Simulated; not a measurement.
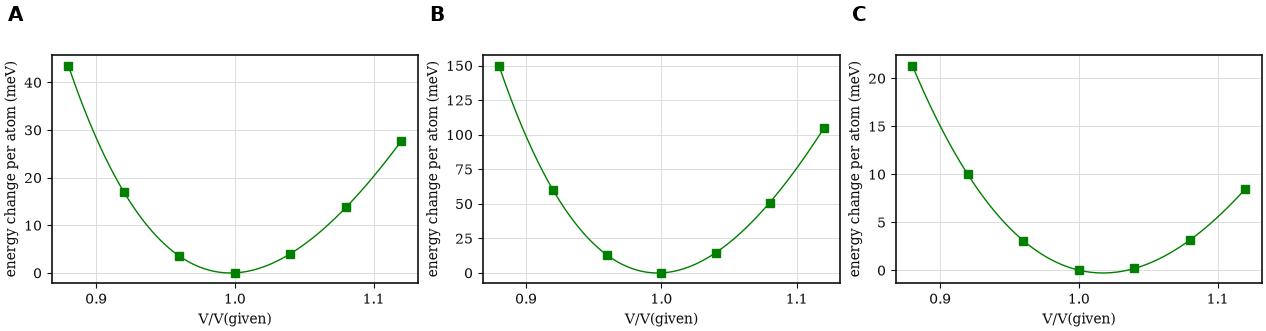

Each panel shows the energy change per atom against V/V(given) for one of these solids: Ca, Fd-3m (No. 227), 84.6 Å³/atom; Cd, Fm-3m (No. 225), 24.4 Å³/atom; Fe, P6/mmm (No. 191), 10.7 Å³/atom.

Method: plane-wave DFT, scalar-relativistic PAW made under PBE with cores redone for the functional, no dispersion; the given relaxed cell is scaled uniformly, energy at zero smearing counts from the unscaled cell, pressure at the given Fermi-Dirac smearing is positive in compression. Level: RPBE, no spin polarisation.

> Match the panels to the solids.

A is Cd (energy change per atom from 0.00 meV to 43.49 meV, V0 24.35 Å³/atom, B0 31.3 GPa); B is Fe (energy change per atom from 0 meV to 150 meV, V0 10.62 Å³/atom, B0 259 GPa); C is Ca (energy change per atom from 0.00 meV to 21.30 meV, V0 86.1 Å³/atom, B0 3.65 GPa).

For Fe, limits of the calculation: held non-magnetic: a magnetic state may lie lower.

Cost: 21 timed runs behind this (RPBE equation of state) took 0.63 to 4.2 s of wall time each (median 1.4 s), on 2 threads of AMD EPYC 9R14 (Zen 4) or Arm Neoverse V2 (where recorded). Some hosts were shared, and the program was a development build.
